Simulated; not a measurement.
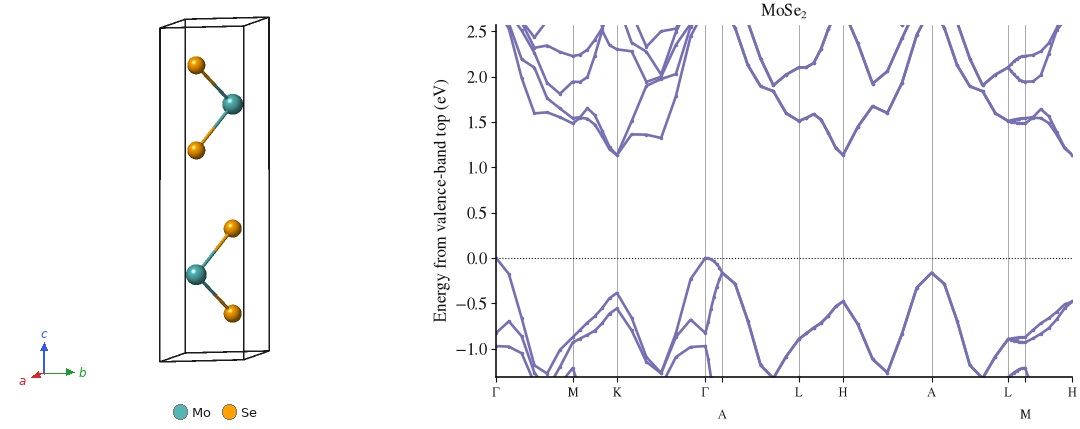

Band structure of MoSe2, space group P6_3/mmc, 6 atoms in the cell, a structure borrowed from another compound, beside the structure. DFT with LDA, PAW plane waves, Ueff = 2.31 eV on Mo d; intersite V = 1.28 eV between Mo d and Se p, spin-polarised, 8×8×2 k mesh, Fermi-Dirac smearing of 0.1 eV. Energies are counted from the top of the valence band. The path runs straight from each named point to the next. The path has few k points, so lines between them are rough.

The bands leave a gap. The gap along this path is 1.13 eV and indirect, from the valence-band top at Γ to the conduction-band bottom at K; the smallest direct gap is 1.52 eV, at K. The top valence level at Γ is a single band, not degenerate (spin aside). The direct gaps are 2.36 eV at M, 2.40 eV at L and 1.61 eV at H.

The structure was built from a prototype or by substitution, so it need not be a known phase. The atoms aren't at rest in this cell (largest force 0.8 eV/Å), so the relaxed material can differ. The run started without moments. The cell is at −8 GPa in this functional.

Time and hardware: the run behind this (6 atoms in its input) needed 99 s (wall time) on one thread (processor not recorded). The program was a development build.
